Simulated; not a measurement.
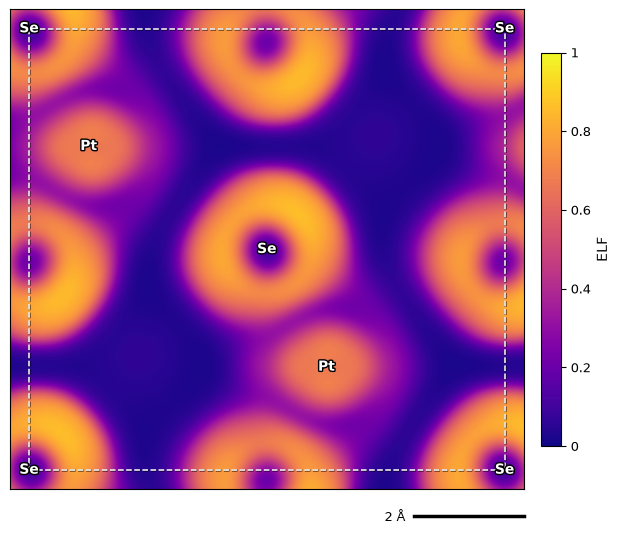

Figure. PtSe2. ELF on the (110) plane of the conventional cell.

Space group I-42d; a cell that goes back to a database of computed crystals (as listed there, or changed since), not necessarily the ambient phase; started from the SiO2-122 prototype, which need not be the ambient phase.

All numbers below come from DFT, r2SCAN+rVV10, plane waves, PAW.

Core electrons are frozen (PAW), and the valence fields are smoothed inside the atomic spheres.

### What do the fields say about this system?

- The section cuts through Pt and Se sites.
- Atoms just off the plane (Se, 0.3 Å away) can leave unmarked features too.
- Pt–Se (2.39 Å): the ELF is about 0.45 at the midpoint.
- The features right at Pt lie inside the PAW spheres, where the map follows smoothed inner orbitals and isn't to be read closely.

Run time: the r2SCAN+rVV10 relaxation behind this (6 atoms in its input) took 2 min on 2 threads of AMD EPYC 7R13 (Zen 3), with a peak memory of 1.2 GiB. The host was shared with other jobs. The program was a development build.
